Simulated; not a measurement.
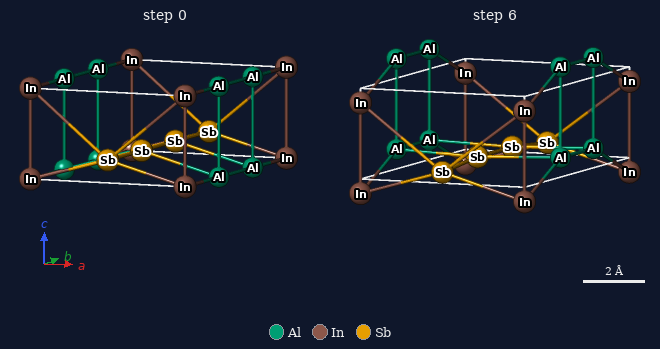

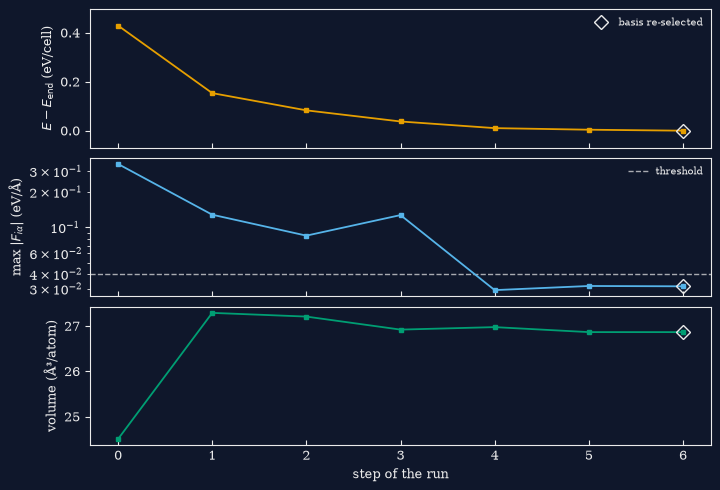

First and last geometry of a relaxation of a crystal of Al$_{2}$InSb$_{3}$ (a generated structure, set up in Pmm2) (coarse preliminary run), with the history of the run. The picture is a ball-and-stick view of the cell of the calculation, seen slightly off an axis.

Theory: DFT PBE, scalar-relativistic, plane waves, PAW. (plane-wave cutoff 420 eV; k-point mesh 4 × 2 × 6; occupations gaussian; smearing width 0.1 eV; no spin polarisation; cell and atoms relaxed; force threshold 0.04 eV/Å; at most 70 steps)

### Read the history and describe the run.

It converged. The largest moves relative to the cell, 0.66 Å, are those of Al atoms. Largest moves by element: Al 0.66 Å, In 0.49 Å, Sb 0.40 Å. The volume changes by +9.6 %, with a 5.570 → 5.911 Å (+6.1 %), b 8.683 → 8.983 Å (+3.5 %), c 3.040 → 3.036 Å (−0.1 %). Among the contacts that change: Al–In 2.894 → 3.285 Å, In–Sb 2.887 → 3.075 Å, Sb–Sb 2.894 → 3.001 Å, In–Sb 3.599 → 3.676 Å. Bond angles that change, for instance: Sb–Al–Sb 149.5° → 174.9°, Al–Sb–Al 149.5° → 174.9°, Al–Sb–Sb 74.7° → 91.9°. The space group stays Pmm2 (No. 25). Over 5 accepted moves (6 points after the start) the energy falls by 0.429 eV per cell of the calculation. Largest force component: 0.35 eV/Å at the start, 0.032 eV/Å at the end. Pressure: 5.44 GPa at the start and 0.02 GPa at the end. At 1 point the geometry stayed and the basis and grid were re-selected for the new cell (energy shift of 4.0 meV per cell of the calculation at most each time). The run took 2.9 min on 1 thread of Intel(R) Xeon(R) Processor @ 2.50GHz (Skylake/Cascade Lake), with other jobs on the host, peak memory 0.47 GiB.
